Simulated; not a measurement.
## TiC: geometry relaxation (part 3 of 3)

The same run, continued: TiC (disordered cell, 18 atoms in the cell); DFT PBE, scalar-relativistic, plane waves, PAW, no spin polarisation; cutoff 420 eV, 2×2×2 k-mesh, Gaussian smearing of 0.1 eV. It belongs to a series of runs on one base structure; here: the last frame of the dynamics.

Geometry of the input (Å; fractional positions):
```
5.9470  0.1677  -0.0467
0.1677  5.6386  0.0273
-0.0467  0.0273  5.9000
Ti 0.5415  0.5932  0.1736
Ti 0.6377  0.6833  0.6428
Ti 0.2867  0.1068  0.1520
Ti 0.7500  0.0081  0.2555
Ti 0.9598  0.3403  0.5070
Ti 0.0668  0.6299  0.0651
Ti 0.4087  0.1812  0.6631
Ti 0.8973  0.0187  0.8200
Ti 0.1903  0.7215  0.5223
C  0.2970  0.4155  0.3477
C  0.9751  0.2784  0.0609
C  0.5648  0.9124  0.9543
C  0.4299  0.9047  0.4058
C  0.8622  0.6604  0.3540
C  0.3391  0.8048  0.8832
C  0.7386  0.3292  0.0048
C  0.6968  0.3496  0.7667
C  0.1309  0.2991  0.8618
```

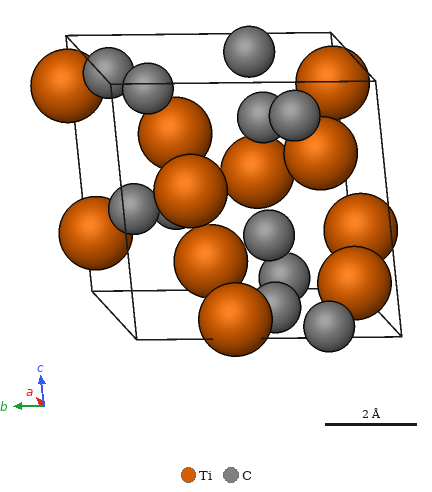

Figure 1. The geometry at step 8 of the log (spheres-only view of the cell of the calculation, seen at an oblique angle).

Trajectory as extended XYZ, continued:
```
18
Lattice="5.8824 0.2407 0.0932 0.2289 5.9195 0.1630 0.0875 0.1670 5.7088" Properties=species:S:1:pos:R:3:forces:R:3 step=3 energy=-24760.52923 pressure_GPa=0.50
Ti    3.3311    3.7523    1.1722    0.0045   0.0601   0.3748
Ti    3.9788    4.3444    3.9345    0.1953  -0.3209   0.1328
Ti    1.7405    0.7744    0.9720    0.2149   0.0022  -0.2472
Ti    4.4735    0.1926    1.5427    0.2580  -0.1025   0.4414
Ti    5.7746    2.3456    2.8845   -0.1503   0.1027  -0.1391
Ti    0.5967    3.5908    0.4241    0.3183   0.3370  -0.0195
Ti    2.5257    1.2418    3.7872   -0.0180   0.2148  -0.0499
Ti    5.3232    0.5414    4.7335   -0.2468  -0.0304   0.0233
Ti    1.2703    4.4263    3.2101   -0.3848  -0.1265   0.0141
C     1.8768    2.6359    2.1540   -0.1963  -0.1276  -0.2701
C     5.7759    1.8142    0.4902   -0.1988  -0.1974   0.1754
C     3.5622    5.7162    5.5703   -0.5929  -0.0588  -0.3881
C     2.8540    5.4969    2.5702    0.3322   0.1170  -0.1304
C     5.2475    4.2174    2.2245    0.1763  -0.0947  -0.0893
C     2.2662    5.0268    5.2787    0.3345   0.0295   0.4456
C     4.4018    2.1567    0.1496   -0.2344   0.3635   0.1459
C     4.2154    2.3646    4.4233    0.0582  -0.2264  -0.4376
C     0.8990    1.8821    4.9181    0.1300   0.0582   0.0178
18
Lattice="5.8798 0.2607 0.1323 0.2493 5.8898 0.2342 0.1249 0.2398 5.7751" Properties=species:S:1:pos:R:3:forces:R:3 step=4 energy=-24760.74546 pressure_GPa=-0.07
Ti    3.3973    3.7862    1.3542   -0.0419  -0.1778  -0.1554
Ti    4.0392    4.3249    4.1269    0.0963   0.1396   0.0886
Ti    1.7758    0.7741    0.9584   -0.1733   0.1201   0.1315
Ti    4.5624    0.2311    1.7050   -0.1341   0.1963  -0.3541
Ti    5.7853    2.3593    2.9220    0.1505  -0.1462  -0.0366
Ti    0.6849    3.6127    0.4896   -0.0889  -0.1872  -0.0338
Ti    2.5063    1.3053    3.8151   -0.1584   0.0160  -0.0004
Ti    5.2831    0.6136    4.8673   -0.0236  -0.0739   0.3106
Ti    1.2724    4.4164    3.3208    0.0464  -0.0547   0.0255
C     1.8750    2.6294    2.1543   -0.1315   0.0481   0.0138
C     5.7019    1.8782    0.5117    0.1942  -0.1408  -0.0024
C     3.5865    5.7850    5.6866   -0.0273  -0.0316  -0.0282
C     2.9202    5.5058    2.7066    0.0673  -0.0584   0.1424
C     5.3138    4.2337    2.3561   -0.0195   0.1697   0.0801
C     2.3678    5.0258    5.5234   -0.0298   0.3352  -0.1081
C     4.3609    2.2952    0.0666   -0.6345   0.1196   0.2384
C     4.2289    2.3416    4.3910    0.4458  -0.1347   0.1792
C     0.9111    1.9677    5.0137    0.4621  -0.1392  -0.4912
18
Lattice="5.8718 0.2548 0.1165 0.2446 5.8614 0.2779 0.1080 0.2860 5.7775" Properties=species:S:1:pos:R:3:forces:R:3 step=5 energy=-24760.73270 pressure_GPa=-0.03 accepted=F
Ti    3.3696    3.7671    1.3602   -0.0175   0.1372   0.1759
Ti    4.0317    4.3387    4.1556    0.1401  -0.1657   0.1572
Ti    1.7492    0.7959    0.9610    0.1532  -0.0218   0.0682
Ti    4.5058    0.2624    1.6494    0.0688  -0.0408   0.2315
Ti    5.7671    2.3258    2.9231   -0.0328   0.2951   0.1097
Ti    0.6561    3.5746    0.5387    0.1105   0.2810  -0.2270
Ti    2.5336    1.3385    3.8054   -0.0765  -0.1346  -0.0431
Ti    5.2829    0.6124    4.9255    0.0112  -0.0379  -0.5460
Ti    1.2584    4.3942    3.3719   -0.0206   0.0245  -0.0406
C     1.8402    2.6340    2.1618    0.0786  -0.0894  -0.0336
C     5.7330    1.8637    0.4657    0.0673   0.0518   0.3706
C     3.5494    5.7969    5.7240    0.0050   0.0866  -0.0515
C     2.8950    5.4888    2.7482   -0.0540  -0.0332  -0.0928
C     5.2849    4.2378    2.3816    0.0684  -0.1654   0.0139
C     2.2922    5.1183    5.5215   -0.0017  -0.3314   0.1514
C     4.3298    2.2639    0.1226    0.6262  -0.1298  -0.5135
C     4.2925    2.3517    4.4292   -0.6193   0.1256  -0.1601
C     0.9409    2.0194    4.9496   -0.5066   0.1483   0.4298
18
Lattice="5.8804 0.2656 0.1256 0.2546 5.8757 0.2640 0.1173 0.2711 5.7700" Properties=species:S:1:pos:R:3:forces:R:3 step=6 energy=-24760.81393 pressure_GPa=-0.00
Ti    3.3944    3.7740    1.3642   -0.0173  -0.0013   0.0018
Ti    4.0516    4.3442    4.1501    0.0754   0.0105   0.0860
Ti    1.7562    0.7851    0.9649    0.0111   0.0312   0.0652
Ti    4.5248    0.2594    1.6687    0.0319   0.0756  -0.0911
Ti    5.7837    2.3598    2.9191   -0.0006   0.0232  -0.0001
Ti    0.6834    3.6033    0.5120   -0.0190  -0.0167  -0.0589
Ti    2.5131    1.3237    3.8114   -0.0396  -0.0377   0.0085
Ti    5.2938    0.6303    4.8777    0.0025   0.0285   0.0458
Ti    1.2731    4.4046    3.3486    0.0079  -0.0097  -0.0011
C     1.8620    2.6326    2.1570   -0.0223  -0.0174  -0.0165
C     5.7246    1.8802    0.4986    0.0614  -0.0562   0.0185
C     3.5868    5.8076    5.7172   -0.0036   0.0205  -0.0277
C     2.9144    5.4983    2.7388    0.0164  -0.0535   0.0039
C     5.3112    4.2522    2.3703    0.0200   0.0006   0.0507
C     2.3516    5.0861    5.5336   -0.0782  -0.0246  -0.0240
C     4.3596    2.2796    0.0893   -0.2454   0.0696   0.0473
C     4.2520    2.3574    4.4019    0.0899  -0.0479   0.0094
C     0.9213    2.0030    4.9821    0.1095   0.0053  -0.1175
18
Lattice="5.8655 0.2713 0.1217 0.2596 5.8787 0.2859 0.1129 0.2942 5.7668" Properties=species:S:1:pos:R:3:forces:R:3 step=7 energy=-24760.82054 pressure_GPa=-0.03
Ti    3.3885    3.7848    1.3841   -0.0118  -0.0080  -0.0090
Ti    4.0675    4.3662    4.1833   -0.0426   0.0197  -0.0249
Ti    1.7502    0.7954    0.9648    0.0111  -0.0094  -0.0055
Ti    4.5113    0.2768    1.6568    0.0172   0.0278  -0.0243
Ti    5.7597    2.3747    2.9132    0.0222  -0.0093   0.0140
Ti    0.6814    3.6122    0.5306    0.0075  -0.0208  -0.0663
Ti    2.5007    1.3237    3.8082    0.0039  -0.0591   0.0168
Ti    5.2968    0.6588    4.8742   -0.0824   0.0532   0.0353
Ti    1.2796    4.3969    3.3768   -0.0223  -0.0056  -0.0109
C     1.8563    2.6310    2.1595   -0.0414   0.0370  -0.0315
C     5.7080    1.8969    0.4898    0.0425  -0.0019   0.0525
C     3.5815    5.8347    5.7359   -0.0546   0.0072   0.0001
C     2.9105    5.4987    2.7585    0.0596  -0.0270   0.0171
C     5.3068    4.2743    2.3899   -0.0015  -0.0051   0.0043
C     2.3372    5.1198    5.5406    0.0397   0.0519   0.0600
C     4.3296    2.2853    0.0878   -0.0535  -0.0140  -0.0138
C     4.2308    2.3714    4.3959    0.1058   0.0009  -0.0070
C     0.9192    2.0555    4.9706    0.0007  -0.0376  -0.0068
18
Lattice="5.8737 0.2789 0.1240 0.2672 5.8773 0.2872 0.1150 0.2954 5.7623" Properties=species:S:1:pos:R:3:forces:R:3 step=8 energy=-24760.82319 pressure_GPa=0.04
Ti    3.3982    3.7885    1.3872    0.0064  -0.0242  -0.0106
Ti    4.0761    4.3709    4.1844    0.0147   0.0037  -0.0053
Ti    1.7556    0.7964    0.9687   -0.0269   0.0125  -0.0341
Ti    4.5209    0.2861    1.6613    0.0160   0.0060  -0.0123
Ti    5.7762    2.3819    2.9133    0.0158   0.0034  -0.0070
Ti    0.6880    3.6092    0.5201   -0.0027  -0.0068   0.0283
Ti    2.5099    1.3255    3.8054   -0.0230  -0.0084   0.0447
Ti    5.2940    0.6674    4.8766    0.0081  -0.0147   0.0061
Ti    1.2852    4.4027    3.3697   -0.0241   0.0034  -0.0144
C     1.8582    2.6376    2.1527    0.0194  -0.0068   0.0122
C     5.7175    1.9025    0.4945    0.0339  -0.0033   0.0058
C     3.5891    5.8420    5.7375    0.0115   0.0034  -0.0387
C     2.9289    5.4986    2.7609   -0.0295   0.0138   0.0235
C     5.3205    4.2802    2.3892    0.0098   0.0093  -0.0002
C     2.3484    5.1264    5.5481   -0.0084  -0.0248  -0.0113
C     4.3384    2.2934    0.0883   -0.0143  -0.0045   0.0010
C     4.2478    2.3767    4.3899   -0.0051   0.0106   0.0114
C     0.9233    2.0444    4.9675   -0.0016   0.0274   0.0009
18
Lattice="5.8770 0.2781 0.1239 0.2665 5.8747 0.2849 0.1150 0.2930 5.7635" Properties=species:S:1:pos:R:3:forces:R:3 step=9 energy=-24760.82354 pressure_GPa=-0.01
Ti    3.3999    3.7840    1.3842   -0.0018   0.0093   0.0015
Ti    4.0774    4.3677    4.1798    0.0057  -0.0065  -0.0030
Ti    1.7550    0.7958    0.9660    0.0069  -0.0083   0.0259
Ti    4.5225    0.2856    1.6590   -0.0058   0.0033   0.0130
Ti    5.7814    2.3795    2.9146    0.0006  -0.0015  -0.0047
Ti    0.6886    3.6067    0.5214    0.0028   0.0127  -0.0075
Ti    2.5094    1.3229    3.8115    0.0125   0.0008  -0.0254
Ti    5.2973    0.6641    4.8776   -0.0024   0.0003   0.0037
Ti    1.2825    4.4026    3.3660    0.0135  -0.0032   0.0147
C     1.8613    2.6349    2.1550    0.0010   0.0024  -0.0038
C     5.7223    1.9008    0.4953    0.0033  -0.0047   0.0001
C     3.5901    5.8354    5.7329    0.0037   0.0048   0.0049
C     2.9272    5.4973    2.7596   -0.0031   0.0031  -0.0110
C     5.3228    4.2774    2.3869   -0.0085  -0.0020  -0.0013
C     2.3497    5.1177    5.5447   -0.0060   0.0001   0.0045
C     4.3420    2.2900    0.0901   -0.0057  -0.0085  -0.0045
C     4.2514    2.3746    4.3928   -0.0157  -0.0031  -0.0169
C     0.9229    2.0434    4.9688   -0.0011   0.0009   0.0099
18
Lattice="5.8770 0.2781 0.1239 0.2665 5.8747 0.2849 0.1150 0.2930 5.7635" Properties=species:S:1:pos:R:3:forces:R:3 step=10 energy=-24760.84062 pressure_GPa=0.12
Ti    3.3999    3.7840    1.3842   -0.0013   0.0092   0.0019
Ti    4.0774    4.3677    4.1798    0.0060  -0.0066  -0.0018
Ti    1.7550    0.7958    0.9660    0.0071  -0.0067   0.0264
Ti    4.5225    0.2856    1.6590   -0.0055   0.0032   0.0136
Ti    5.7814    2.3795    2.9146    0.0004  -0.0016  -0.0052
Ti    0.6886    3.6067    0.5214    0.0023   0.0118  -0.0082
Ti    2.5094    1.3229    3.8115    0.0139   0.0005  -0.0254
Ti    5.2973    0.6641    4.8776   -0.0017   0.0025   0.0052
Ti    1.2825    4.4026    3.3660    0.0127  -0.0042   0.0142
C     1.8613    2.6349    2.1550    0.0009   0.0013  -0.0046
C     5.7223    1.9008    0.4953    0.0029  -0.0055  -0.0027
C     3.5901    5.8354    5.7329    0.0046   0.0034   0.0036
C     2.9272    5.4973    2.7596   -0.0033   0.0039  -0.0102
C     5.3228    4.2774    2.3869   -0.0080  -0.0018  -0.0011
C     2.3497    5.1177    5.5447   -0.0070   0.0009   0.0049
C     4.3420    2.2900    0.0901   -0.0053  -0.0084  -0.0049
C     4.2514    2.3746    4.3928   -0.0168  -0.0026  -0.0165
C     0.9229    2.0434    4.9688   -0.0018   0.0009   0.0109
18
Lattice="5.8724 0.2816 0.1282 0.2697 5.8807 0.2939 0.1191 0.3023 5.7651" Properties=species:S:1:pos:R:3:forces:R:3 step=11 energy=-24760.84134 pressure_GPa=0.01
Ti    3.4020    3.7923    1.3942    0.0019  -0.0123  -0.0013
Ti    4.0819    4.3796    4.1927   -0.0006   0.0163   0.0060
Ti    1.7554    0.7999    0.9687    0.0012  -0.0041   0.0007
Ti    4.5207    0.2912    1.6655    0.0095   0.0110  -0.0021
Ti    5.7788    2.3883    2.9207   -0.0059  -0.0030  -0.0086
Ti    0.6917    3.6125    0.5267    0.0031   0.0009   0.0074
Ti    2.5109    1.3287    3.8121    0.0106   0.0110   0.0095
Ti    5.2973    0.6764    4.8855    0.0084   0.0026   0.0042
Ti    1.2865    4.4077    3.3770   -0.0138  -0.0085  -0.0087
C     1.8625    2.6399    2.1577   -0.0010   0.0102  -0.0012
C     5.7179    1.9087    0.4994    0.0030  -0.0097   0.0024
C     3.5957    5.8525    5.7456   -0.0097  -0.0178  -0.0134
C     2.9284    5.5059    2.7712    0.0073  -0.0058  -0.0047
C     5.3231    4.2878    2.3973    0.0071   0.0052   0.0084
C     2.3552    5.1355    5.5583   -0.0075   0.0034  -0.0051
C     4.3356    2.2927    0.0939   -0.0142   0.0089   0.0083
C     4.2489    2.3852    4.3983   -0.0032  -0.0071  -0.0008
C     0.9271    2.0587    4.9712    0.0040  -0.0012  -0.0010
18
Lattice="5.8724 0.2816 0.1282 0.2697 5.8807 0.2939 0.1191 0.3023 5.7651" Properties=species:S:1:pos:R:3:forces:R:3 step=12 energy=-24760.84169 pressure_GPa=0.01
Ti    3.4020    3.7923    1.3942    0.0019  -0.0122  -0.0012
Ti    4.0819    4.3796    4.1927   -0.0006   0.0163   0.0060
Ti    1.7554    0.7999    0.9687    0.0011  -0.0042   0.0007
Ti    4.5207    0.2912    1.6655    0.0095   0.0110  -0.0021
Ti    5.7788    2.3883    2.9207   -0.0059  -0.0031  -0.0086
Ti    0.6917    3.6125    0.5267    0.0031   0.0010   0.0074
Ti    2.5109    1.3287    3.8121    0.0106   0.0109   0.0095
Ti    5.2973    0.6764    4.8855    0.0084   0.0025   0.0042
Ti    1.2865    4.4077    3.3770   -0.0138  -0.0084  -0.0087
C     1.8625    2.6399    2.1577   -0.0010   0.0102  -0.0012
C     5.7179    1.9087    0.4994    0.0029  -0.0097   0.0024
C     3.5957    5.8525    5.7456   -0.0096  -0.0178  -0.0134
C     2.9284    5.5059    2.7712    0.0073  -0.0058  -0.0047
C     5.3231    4.2878    2.3973    0.0071   0.0052   0.0084
C     2.3552    5.1355    5.5583   -0.0076   0.0034  -0.0051
C     4.3356    2.2927    0.0939   -0.0142   0.0089   0.0083
C     4.2489    2.3852    4.3983   -0.0032  -0.0072  -0.0009
C     0.9271    2.0587    4.9712    0.0040  -0.0011  -0.0009
```

Results in brief:

| quantity | value |
| --- | --- |
| outcome | converged |
| electrons treated | 144 |
| free energy | −24760.8417 eV |
| Fermi energy | 13.831 eV |
| gap on the k-point mesh | 0.09 eV |
| pressure | 0.01 GPa |
| final volume | 198.06 Å³ |
| largest force (length of the vector) at the end | 0.024 eV/Å |
| hardware | 2 threads of Intel Xeon @ 2.50GHz (Skylake/Cascade Lake), 189 GiB of memory available, shared host |
| wall time | 2.1 min (CPU time 3.9 min) |
| peak memory | 0.53 GiB |

Notes:

The k-point mesh is coarse (a preliminary or cheap run), so energies and forces are approximate. The mesh needn't hold the band edges, so the true gap of this method can differ.
